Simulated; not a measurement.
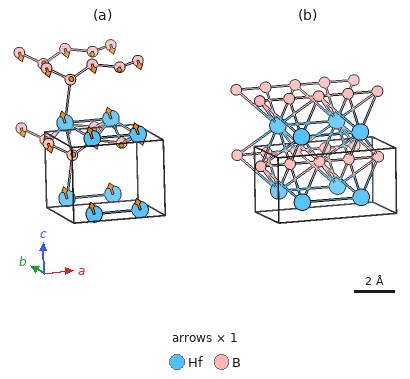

The structure of solid HfB₂ (a generated structure, set up in Ama2) (coarse preliminary run) before (left) and after (right) a relaxation, at one scale. The orange arrows give the displacements (the part carried along by the change of the cell is left out), at their true length.

Style: ball-and-stick. Shown: the cell of the calculation, repeated 1 × 2 × 2 with one cell outlined, slightly off an axis.

These are results of DFT PBE, scalar-relativistic, plane waves, PAW, not measurements. Set-up: plane-wave cutoff 420 eV; k-point mesh 4 × 4 × 4; occupations gaussian; smearing width 0.1 eV; no spin polarisation; cell and atoms relaxed; force threshold 0.04 eV/Å; at most 70 steps.

### What changed between the two?

After 14 accepted moves (16 points after the start) the energy has fallen by 4002 meV per atom. Largest force component: 29 eV/Å at the start, 0.00089 eV/Å at the end. Pressure: 125.97 GPa at the start and 0.00 GPa at the end. At 2 points the geometry stayed and the basis and grid were re-selected for the new cell (energy shift of 14.7 meV per atom at most each time). The largest moves relative to the cell, 0.76 Å, are those of Hf atoms. By element the largest moves are Hf 0.76 Å, B 0.61 Å. Cell: a 4.933 → 6.348 Å (+28.7 %), b = c 3.858 → 3.355 Å (−13.0 %), α 85.8° → 90.0°. Volume −2.4 %. Among the contacts that change: B–Hf 4.622 → 2.854 Å, B–Hf 3.912 → 2.372 Å, B–Hf 1.719 → 2.854 Å, B–Hf 3.164 → 2.372 Å. New near contacts form, among them: B–Hf (3.16 → 2.37 Å), B–Hf (3.91 → 2.37 Å). Among the angles between lasting bonds that change: B–B–B 122.7° → 180.0°, B–B–B 133.2° → 180.0°, B–Hf–B 126.5° → 90.0°. The space group (tolerance 0.01 Å) goes from Ama2 (No. 40) to P4/mmm (No. 123).

Limits of the set-up: the k-point mesh may be coarse for a cell with partly filled bands.

Time and hardware: a run of the PBE cell relaxation behind this (6 atoms in its input) needed 3.7 min of wall time on one thread of Arm Neoverse N1, with a peak memory of 0.34 GiB. The command was `dft run input.yaml --threads 1 --pin off --max-ram 2560MiB --backend cpu --events-out ev --progress --plain --runs-dir out`. The host was shared, and the program was a development build.
